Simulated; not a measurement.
# Sr2TaCoO6: what the fields show

```yaml
crystal:
  lattice:
    - [7.86567, 0.00000, 0.00000]
    - [0.00000, 7.86567, 0.00000]
    - [0.00000, 0.00000, 7.86567]
  atoms:
    - { symbol: Co, position: [0.00000, 0.00000, 0.00000] }
    - { symbol: Co, position: [0.50000, 0.50000, 0.00000] }
    - { symbol: Co, position: [0.50000, 0.00000, 0.50000] }
    - { symbol: Co, position: [0.00000, 0.50000, 0.50000] }
    - { symbol: Ta, position: [0.50000, 0.00000, 0.00000] }
    - { symbol: Ta, position: [0.00000, 0.50000, 0.00000] }
    - { symbol: Ta, position: [0.00000, 0.00000, 0.50000] }
    - { symbol: Ta, position: [0.50000, 0.50000, 0.50000] }
    - { symbol: Sr, position: [0.25000, 0.25000, 0.25000] }
    - { symbol: Sr, position: [0.75000, 0.75000, 0.25000] }
    - { symbol: Sr, position: [0.75000, 0.25000, 0.75000] }
    - { symbol: Sr, position: [0.25000, 0.75000, 0.75000] }
    - { symbol: Sr, position: [0.75000, 0.25000, 0.25000] }
    - { symbol: Sr, position: [0.25000, 0.75000, 0.25000] }
    - { symbol: Sr, position: [0.25000, 0.25000, 0.75000] }
    - { symbol: Sr, position: [0.75000, 0.75000, 0.75000] }
    - { symbol: O, position: [0.24700, 0.00000, 0.00000] }
    - { symbol: O, position: [0.74700, 0.50000, 0.00000] }
    - { symbol: O, position: [0.74700, 0.00000, 0.50000] }
    - { symbol: O, position: [0.24700, 0.50000, 0.50000] }
    - { symbol: O, position: [0.75300, 0.00000, 0.00000] }
    - { symbol: O, position: [0.25300, 0.50000, 0.00000] }
    - { symbol: O, position: [0.25300, 0.00000, 0.50000] }
    - { symbol: O, position: [0.75300, 0.50000, 0.50000] }
    - { symbol: O, position: [0.00000, 0.24700, 0.00000] }
    - { symbol: O, position: [0.50000, 0.74700, 0.00000] }
    - { symbol: O, position: [0.50000, 0.24700, 0.50000] }
    - { symbol: O, position: [0.00000, 0.74700, 0.50000] }
    - { symbol: O, position: [0.50000, 0.25300, 0.00000] }
    - { symbol: O, position: [0.00000, 0.75300, 0.00000] }
    - { symbol: O, position: [0.00000, 0.25300, 0.50000] }
    - { symbol: O, position: [0.50000, 0.75300, 0.50000] }
    - { symbol: O, position: [0.00000, 0.00000, 0.24700] }
    - { symbol: O, position: [0.50000, 0.50000, 0.24700] }
    - { symbol: O, position: [0.50000, 0.00000, 0.74700] }
    - { symbol: O, position: [0.00000, 0.50000, 0.74700] }
    - { symbol: O, position: [0.50000, 0.00000, 0.25300] }
    - { symbol: O, position: [0.00000, 0.50000, 0.25300] }
    - { symbol: O, position: [0.00000, 0.00000, 0.75300] }
    - { symbol: O, position: [0.50000, 0.50000, 0.75300] }
```

Space group Fm-3m; built by placing these elements on a known structure type; Hubbard U of 3.62 eV on Co d only; the program warned that a starting moment wasn't kept; spin-polarised, but the moments vanished.

The calculation used DFT, PAW plane waves, PBE+U.

In a PAW calculation such maps are meaningful between the atoms, not at the nuclei.

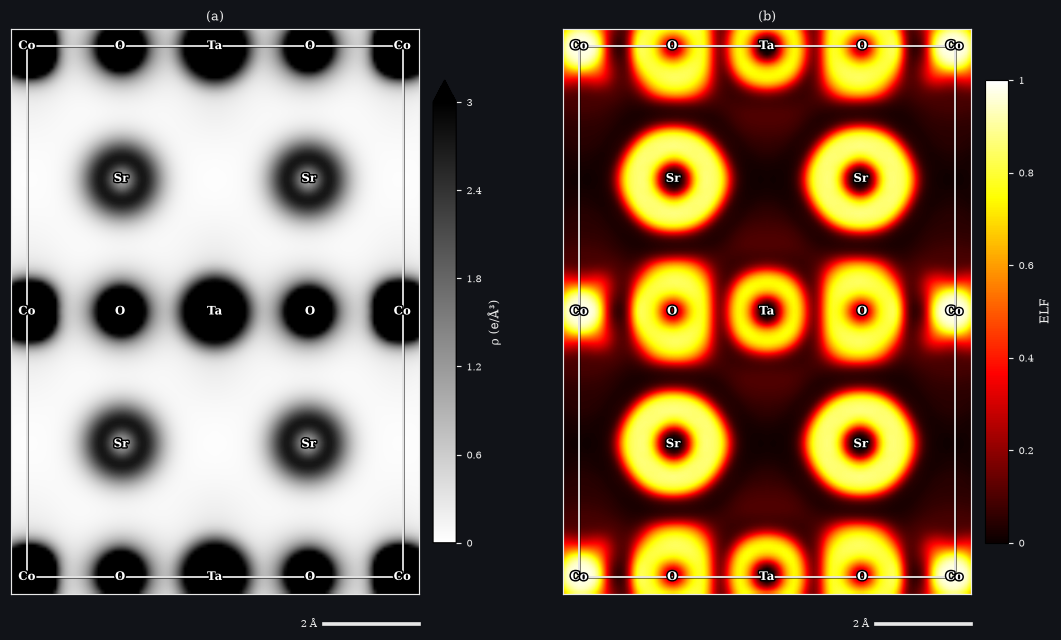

Figure 1. (a) valence electron density; (b) ELF on the (110) plane of the conventional cell.

**What does the map show?**

Atoms in the plane: Co, Ta, Sr and O. Co–O (1.94 Å): ρ is about 0.63 e/Å³ halfway; the ELF peaks at about 0.85 in the valence shell of O, 0.7 Å from its nucleus, and is about 0.20 at the midpoint: no shared electron pair shows on this line. Ta–O (1.99 Å): ρ at the midpoint is about 0.87 e/Å³; the ELF peaks at about 0.80 in the valence shell of O, 0.6 Å from its nucleus, and drops to about 0.20 between the two atoms; no shared electron pair shows on this line. Sr–O (2.78 Å): ρ is about 0.14 e/Å³ halfway; the ELF is about 0.05 at the midpoint: a largely ionic contact. Between the atoms the lowest density in this plane is 0.03 e/Å³. The features right at Co, Ta and Sr lie inside the PAW spheres, where the map follows smoothed inner orbitals and isn't to be read closely.

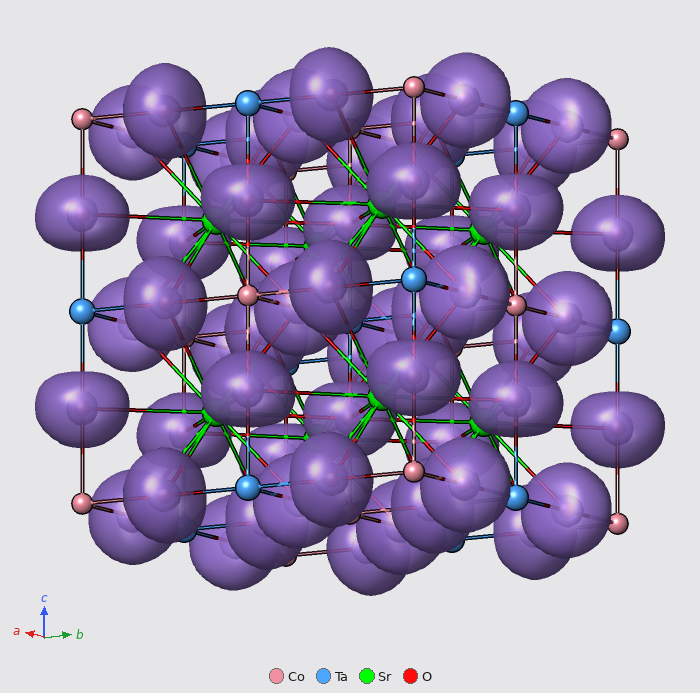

Figure 2. Isosurface of the ELF at 0.65 (purple), seen at an oblique angle. Only the valence region is drawn (cores and ρ < 0.01 e/Å³ removed). Sticks mark near contacts.

**Where are the electrons localised?**

The surface consists of 24 regions wrapped around O (the valence shell of each), counted in one cell of 40 atoms. Regions shared between cells count once.

**Metal or insulator at this level of theory?**

It is gapped, with a Kohn–Sham gap of 2.0 eV at the computed k-points, an upper bound to the gap of this method.

**How much charge does the calculation move between the atoms?**

Electrons move from Co, Ta and Sr towards O. Bader charges: Co +1.47, Ta +2.81, Sr +1.60 and O −1.25 e.

Cost: the run behind this (10 atoms in its input) took 5.3 min of wall time on 2 threads (processor not recorded). Command: `dft run input.yaml --threads 2 --pin off --max-ram 5120MiB --backend cpu --events-out ev --progress --plain --runs-dir out`. The program was a development build.
